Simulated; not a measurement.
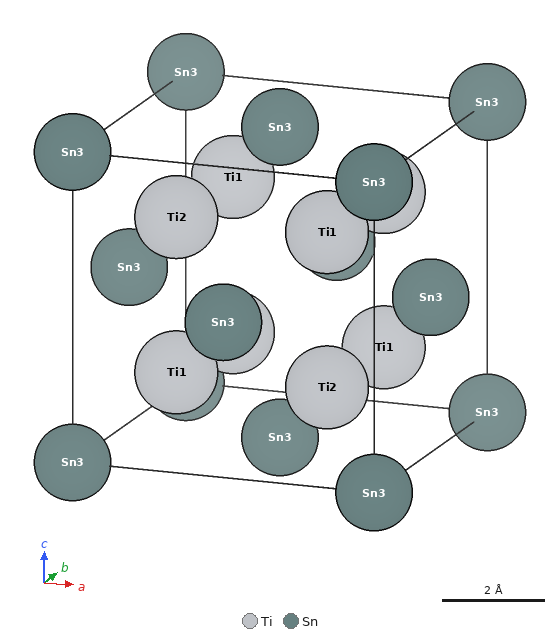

The starting point is solid Ti2Sn (built on the antifluorite type). The picture is a spheres-only view of the conventional cell (4 times the calculation's cell), seen slightly off an axis. Lengths and directions refer to the drawn axes.

Theory: DFT PBEsol, scalar-relativistic, plane waves, PAW. Set-up: plane-wave cutoff 420 eV; k-point mesh 10 × 10 × 10; occupations gaussian; smearing width 0.05 eV; no spin polarisation.

Change: All lengths are scaled by −1.4 % (volume −4.0 %), the atoms keeping their fractional coordinates. No relaxation follows.

### Predict the response.

Among the bonded contacts that change: Sn–Ti 2.744 → 2.707 Å. The space group stays Fm-3m (No. 225). It costs 10.8 meV per atom. The pressure goes from −0.1 to 4.3 GPa. All forces vanish by symmetry. Both are metals.

The changed structure in the same view:

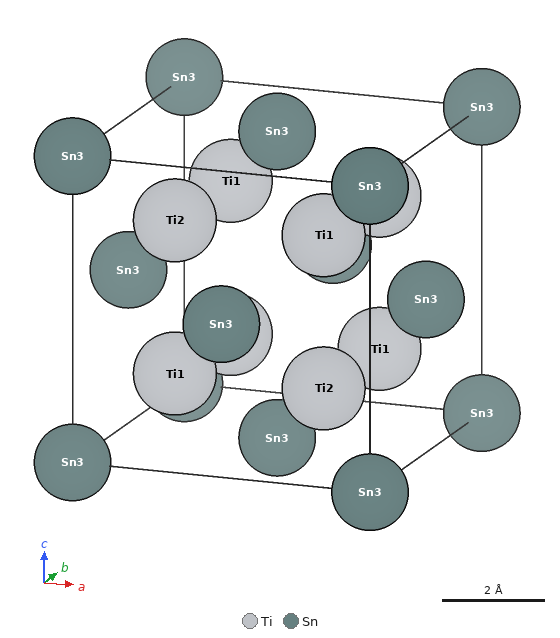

Of two timed runs behind this (PBEsol single point; inputs of 3 atoms), the shorter took 2.2 s of wall time and the longer 2.7 s, on 4 threads of Arm Neoverse N1. The hosts were shared, so the times are rough. The program was a development build.
